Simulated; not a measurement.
```cif
data_structure
_symmetry_space_group_name_H-M 'P 1'
_symmetry_Int_Tables_number 1
_cell_length_a 5.6846
_cell_length_b 5.6846
_cell_length_c 9.1797
_cell_angle_alpha 90.000
_cell_angle_beta 90.000
_cell_angle_gamma 90.000
_cell_volume 296.64
loop_
_atom_site_label
_atom_site_type_symbol
_atom_site_fract_x
_atom_site_fract_y
_atom_site_fract_z
_atom_site_occupancy
La1 La 0.25000 0.25000 0.13584 1
La2 La 0.75000 0.75000 0.13584 1
La3 La 0.25000 0.75000 0.86416 1
La4 La 0.75000 0.25000 0.86416 1
Fe1 Fe 0.00000 0.00000 0.50000 1
Fe2 Fe 0.50000 0.50000 0.50000 1
Fe3 Fe 0.50000 0.00000 0.50000 1
Fe4 Fe 0.00000 0.50000 0.50000 1
O1 O 0.00000 0.00000 0.00000 1
O2 O 0.50000 0.50000 0.00000 1
O3 O 0.50000 0.00000 0.00000 1
O4 O 0.00000 0.50000 0.00000 1
As1 As 0.25000 0.25000 0.66158 1
As2 As 0.75000 0.75000 0.66158 1
As3 As 0.75000 0.25000 0.33842 1
As4 As 0.25000 0.75000 0.33842 1
```

Space group P4/nmm; a generated structure, not necessarily the stable one; spin-polarised.

The calculation used DFT r2SCAN, scalar-relativistic, plane waves, PAW.

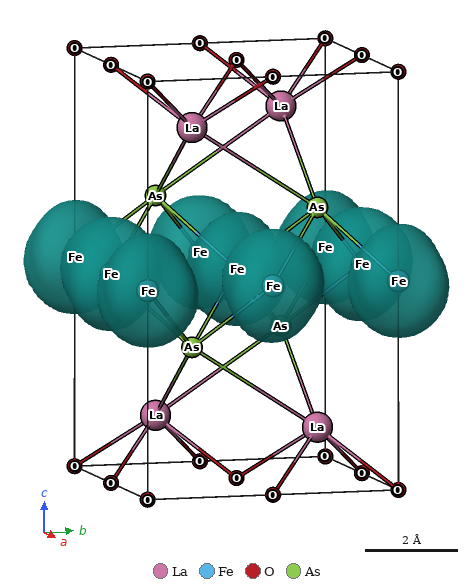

LaFeAsO. Isosurface of the spin density at +0.04 e/Å³ (teal), seen slightly off an axis. Sticks mark near contacts.

Core electrons are frozen (PAW), and the valence fields are smoothed inside the atomic spheres.

> Describe the spin distribution.

The largest spin moments sit on Fe: +3.2 μB (×4) in one cell of 16 atoms: parallel moments (a ferromagnetic arrangement) in this solution. The cell of the calculation (16 atoms) carries 13.5 μB of net spin moment.

Run time: the r2SCAN single point behind this (16 atoms in its input) took 7.5 s of wall time on 8 threads of Intel Xeon 6975P-C (Granite Rapids), with a peak memory of 1.8 GiB. Command: `dft run input.yaml --threads 8 --pin off --max-ram 14336MiB --backend cpu --events-out ev --progress --plain --runs-dir out`. The host was shared, and the program was a development build.
